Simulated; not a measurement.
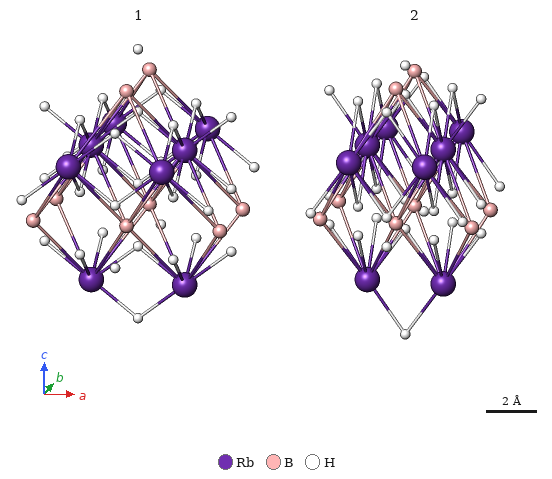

Two geometries of a crystal of RbBH$_{4}$ (built on the NaHoF4-123 type type), drawn at one scale. One is the start of a relaxation, the other its converged end. The picture is a ball-and-stick view of the atoms within 5.8 Å of the atom that moves most (axes of the cell of the calculation), seen slightly off an axis.

The calculation used DFT, PBEsol, plane waves, PAW. Settings: plane-wave cutoff 420 eV; k-point mesh 6 × 6 × 4; occupations fermi dirac; smearing width 0.03 eV; no spin polarisation; cell and atoms relaxed; force threshold 0.01 eV/Å; at most 120 steps.

Which geometry has the lower energy?

Answer. Structure 2 is the relaxed one. The largest moves relative to the cell, 0.69 Å, are those of H atoms. Rb and B stay in place. Cell: a = b 3.854 → 3.133 Å (−18.7 %), c 5.546 → 5.543 Å (−0.1 %). Volume −33.9 %. Near-neighbour distances that change, for instance: Rb–Rb 3.854 → 3.133 Å, B–Rb 3.888 → 3.548 Å, H–Rb 2.431 → 2.676 Å. Bond angles that change, for instance: Rb–H–Rb 104.9° → 71.7°. The space group stays P4/mmm (No. 123). The energy falls by 4.400 eV per cell of the calculation in 9 accepted moves (12 points after the start). The largest force component goes from 1.4 to 0.00012 eV/Å. Pressure: −6.78 GPa at the start and 0.00 GPa at the end. The line search rejected the trial step at point 6 of the run, counted from 0. At 2 points the geometry stayed and the basis and grid were re-selected for the new cell (energy shift of 6.5 meV per cell of the calculation at most each time).

Time and hardware: a run of the PBEsol relaxation behind this (6 atoms in its input) took 13 s (wall time) on 2 threads of Arm Neoverse V2, with a peak memory of 0.34 GiB. Command: `dft run input.yaml --threads 2 --pin off --max-ram 2211MiB --backend cpu --events-out ev --progress --plain --runs-dir out`. The host was shared, so the time is rough. The program was a development build.
